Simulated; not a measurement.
System: SiO₂.

How it was computed, with an electronic-structure code: relaxed lattice of one prototype by several density functionals, zero stress, symmetry kept, spin-unpolarised plane waves.

| setting | value |
| --- | --- |
| prototype | anatase host |
| atoms in cell | 6 |
| periodic directions | 3 |

What does the calculation give for the volume per atom by functional? The cases: PBE; r2SCAN; PBEsol.

r2SCAN gives 8.530 Å³, PBEsol 8.631 Å³ and PBE 8.832 Å³.

| functional | volume per atom (Å³) | lattice constant a (Å) | lattice constant c (Å) |
| --- | --- | --- | --- |
| PBE | 8.832 | 3.527 | 8.519 |
| r2SCAN | 8.530 | 3.490 | 8.405 |
| PBEsol | 8.631 | 3.501 | 8.449 |

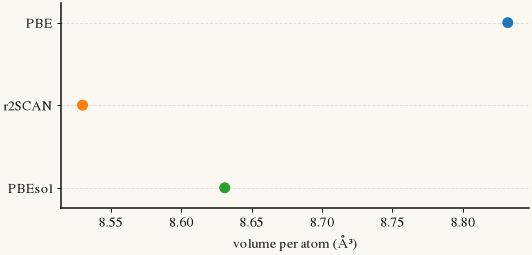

Time and hardware: 3 timed runs behind this (inputs of 6 atoms) took 18 to 34 s of wall time each, on 2 threads of AMD EPYC 7R13 (Zen 3). The machines were shared, and the program was a development build.
